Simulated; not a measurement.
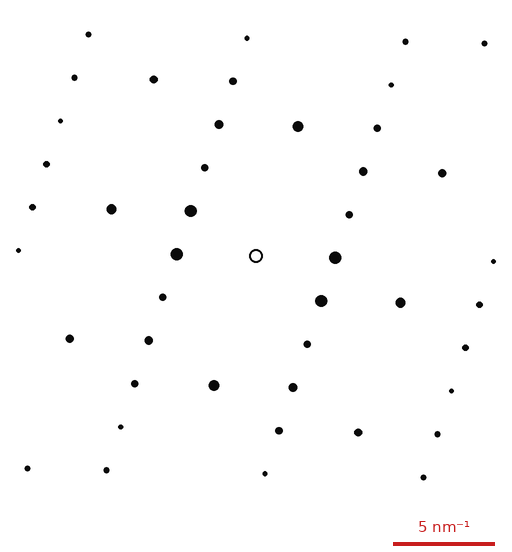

Computed electron diffraction pattern, 200 kV, single scattering only, B = 0.3 Å².

Phase: Mg, space group P6/mmm (No. 191), a = 5.106 Å, c = 3.096 Å (hexagonal axes). Structure: the input geometry of an electronic-structure calculation (not necessarily at equilibrium); the starting structure was generated, so it need not be a known form of this composition.

| atom | site | symmetry | x | y | z |
| --- | --- | --- | --- | --- | --- |
| Mg | 1a | 6/mmm | 0.0000 | 0.0000 | 0.0000 |
| Mg | 2d | -6m2 | 0.3333 | 0.6667 | 0.5000 |

Question: Determine the zone axis from the geometry of the pattern.

Answer: The spots form a centred rectangular net whose two shortest vectors correspond to d = 4.42 Å and 2.54 Å, 73.3° apart. They index as 0 1 0 (itself too weak to see) and 1 0 -1, so the zone axis is ±[101] (or an equivalent direction of <101>).

Question: Which reflections of this zone are missing, and why?

Answer: Reflections such as 0 1 0, 0 2 0, 2 -2 -2 are allowed by the space group alone, but for these atoms absent or too weak to see.

Time and hardware: the calculation behind this (3 atoms in its input) took 6.2 s (wall time) on one thread (processor not recorded). The program was a development build.
